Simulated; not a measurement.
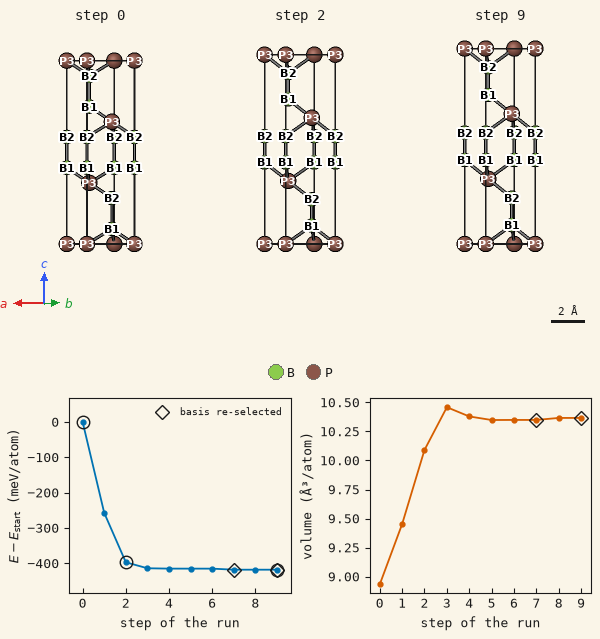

Frames of a relaxation of a crystal of B₂P (a generated structure, set up in R-3m) (coarse preliminary run), marked on the history of the run. The picture is a ball-and-stick view of the conventional cell (3 times the calculation's cell), seen from a free direction. Lengths and directions refer to the drawn axes.

Level of theory: DFT PBE, scalar-relativistic, plane waves, PAW.

The input:
```yaml
crystal:
  lattice:
    - [1.44485975, 0.83419017, 3.7054372]
    - [-1.44485975, 0.83419017, 3.7054372]
    - [0.0, -1.66838033, 3.7054372]
  atoms:
    - { symbol: B, position: [0.41606411, 0.41606411, 0.41606411] }
    - { symbol: B, position: [0.58393589, 0.58393589, 0.58393589] }
    - { symbol: P, position: [0.0, 0.0, 0.0] }
basis:
  ecutwfc: 420
kpoints:
  mp_grid: { grid: [6, 6, 6] }
hamiltonian:
  xc: pbe
scf:
  occupations: { method: gaussian, width: 0.1 }
  lower_state_search: "off"
output:
  forces: true
  stress: true
  eigenvalues: true
relax:
  adjacent_minimum: "off"
  f_tol: 0.04
  max_steps: 70
  cell: { stress_tol: 0.4 }
```

Run as
```bash
dft run input.yaml --threads 1 --pin off --max-ram 2560MiB --backend cpu --events-out ev --progress --plain --runs-dir out
```

Q: What happens along the run?

A: Over 7 accepted moves (9 points after the start) the energy falls by 418 meV per atom. The largest force component goes from 4.6 to 0.00021 eV/Å. The pressure goes from 43.23 to 0.04 GPa. At 2 points the geometry stayed and the basis and grid were re-selected for the new cell (energy shift of 2.9 meV per atom at most each time). The largest moves relative to the cell, 0.16 Å, are those of B1 and B2. B2 goes along −c. P stays in place. The drawn cell changes as follows: a = b 2.890 → 3.016 Å (+4.4 %), c 11.116 → 11.846 Å (+6.6 %); the volume changes by +16.1 %. Near-neighbour distances that change, for instance: B1–B2 1.866 → 1.666 Å, B1–P3 1.905 → 2.082 Å. Among the angles between lasting bonds that change: B1–P3–B1 98.7° → 92.8°, P3–B1–P3 98.7° → 92.8°, B1–P3–B2 81.3° → 87.2°. The space group stays R-3m (No. 166). The run took 17 s on 1 thread of AMD EPYC (Zen 3) (shared host), peak memory 0.32 GiB. Energy changes below include the shifts from bases selected anew. From step 0 to 2: B atoms move most (0.17 Å), volume +13.0 %, energy −397 meV per atom. From step 2 to 9: volume +2.7 %, energy −21.0 meV per atom.

```
step  E − E(0), meV/atom  largest force component, eV/Å  pressure, GPa  volume, Å³/atom                      note
   0                0.00                         4.6341          43.23            8.932                          
   1             -257.33                         2.9255          23.14            9.452                          
   2             -397.03                         0.9990           6.20           10.091                          
   3             -413.96                         0.1979          -1.73           10.459                          
   4             -414.93                         0.0263          -0.50           10.379                          
   5             -414.99                         0.0332           0.10           10.349                          
   6             -415.03                         0.0010           0.01           10.349                          
   7             -417.98                         0.0024           0.32           10.349  same geometry, new basis
   8             -417.98                         0.0002           0.04           10.367                          
   9             -417.99                         0.0002           0.04           10.367  same geometry, new basis
```
